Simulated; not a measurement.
Si3Ge

The calculation's input:

```
crystal:
  lattice:
    - [1.9426527489, 1.1215910875, 6.3409676203]
    - [-1.9426527489, 1.1215910875, 6.3409676203]
    - [0.0, -2.243182175, 6.3409676203]
  atoms:
    - { symbol: Si, position: [1.0013363433, 0.0013363433, 0.0013363433] }
    - { symbol: Si, position: [0.4987055952, 0.4987055952, 0.4987055952] }
    - { symbol: Si, position: [0.3750071689, 0.3750071689, 0.3750071689] }
    - { symbol: Ge, position: [0.8749508926, 0.8749508926, 0.8749508926] }
kpoints:
  mp_grid: { grid: [6, 6, 6] }
  band_path:
    path:
      - [0.0, 0.0, 0.0]
      - [-0.5, -0.5, -0.5]
      - [-0.5, -0.1875243836, -0.8124756164]
      - [-0.1875243836, 0.1875243836, -0.5]
      - [0.0, 0.0, -0.5]
      - [0.0, 0.3437621918, -0.3437621918]
      - [-0.3437621918, 0.0, -0.6562378082]
      - [-0.5, 0.0, -0.5]
      - [0.148437, -0.427083, -0.427083]
    npoints: 1
hamiltonian:
  xc: pbe0
scf:
  occupations: { method: fixed }
  n_extra_bands: 5
output:
  forces: true
  stress: true
  eigenvalues: true
  write_density: true
  write_potential: true
  elf: true
  volumetric_format: npy
```

Launched as:

```sh
dft run input.yaml --threads 2 --pin off --max-ram 2211MiB --backend cpu --events-out ev --progress --plain --runs-dir out
```

Below, planes, directions and counts refer to the conventional cell (a = 3.89 Å, b = 3.89 Å, c = 19.02 Å, α = 90.00°, β = 90.00°, γ = 120.00°).

Space group R3m; started from the ordered alloy on diamond lattice prototype, which need not be the ambient phase.

All numbers below come from an electronic-structure code, DFT, PBE0, plane waves, PAW.

Core electrons are frozen (PAW), and the valence fields are smoothed inside the atomic spheres.

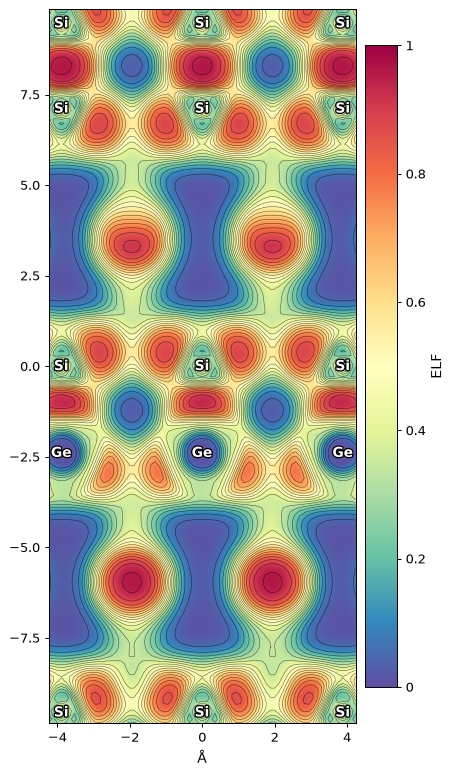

Figure 1. Electron localisation function on the (010) plane of the conventional cell.

Q: What do the fields say about this system?

A: Atoms in the plane: Si and Ge.
Si–Si (2.35 Å): the ELF peaks at about 0.95 between the atoms (a covalent bond).
Si–Ge (2.40 Å): the ELF peaks at about 0.95 between the atoms (localised, covalent bonding).

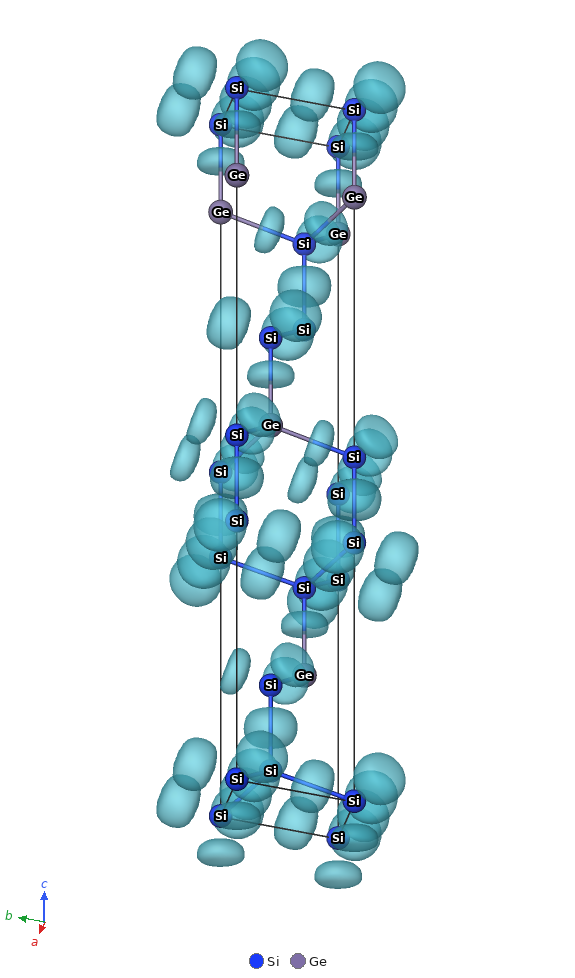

Figure 2. Isosurface of the ELF at 0.8 (cyan), seen at an oblique angle. Core shells and regions of very low density are left out. Sticks mark near contacts.

Q: Describe the localisation domains.

A: At this value the surface marks out twelve regions between bonded Ge–Si atoms (shared pairs) and twelve regions between bonded Si–Si atoms (shared pairs), counted in one cell of 12 atoms. Any copies at cell faces, edges or corners count once. Along the contacts the grid gives the following. Si–Ge (2.39 Å): the ELF peaks at about 0.95 between the atoms; a shared electron pair.

Q: Does the calculation make it a metal, or give it a gap?

A: It is gapped, with a Kohn–Sham gap of 1.7 eV at the computed k-points (the band edges may lie off the mesh, which would make the gap smaller).

Timing: the PBE0 single point behind this (4 atoms in its input) took 12 min of wall time on 2 threads (processor not recorded). The program was a development build.
